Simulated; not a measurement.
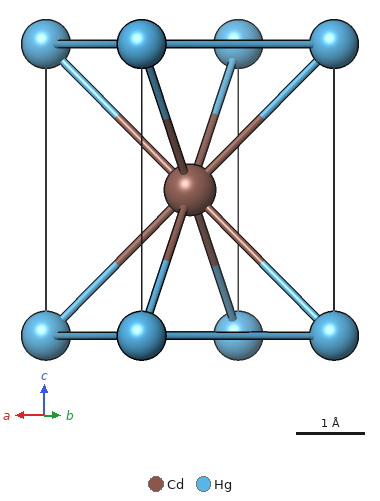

Phonons of a crystal of CdHg (a generated structure), space group P4/mmm (No. 123), at the zone centre. A ball-and-stick model of the cell of the calculation, seen from a free direction.

Theory: DFT PBEsol, scalar-relativistic, plane waves, PAW. Set-up: plane-wave cutoff 420 eV; k-point mesh 14 × 14 × 10; occupations fermi dirac; smearing width 0.15 eV; no spin polarisation.

The frequencies depend somewhat on the k-mesh and the smearing.

Q: Give the spectrum at this point.

A: The calculation's cell holds 2 atoms, so there are 3 optical modes, in 2 levels. The optical modes span E_u + A₂u. No level is unstable.

```tsv
level	symmetry	frequency (cm⁻¹)	activity
1	E_u	55	infrared-active
2	A₂u	105	infrared-active
```

The crystal is a metal, so free carriers screen the infrared response.

The displacement patterns (one member of each degenerate set):

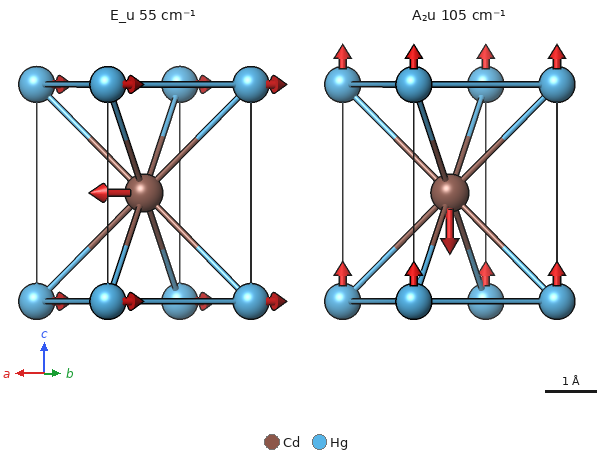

The PBEsol phonon run behind this took 2 min (wall time) on one thread (processor not recorded). The program was a development build.
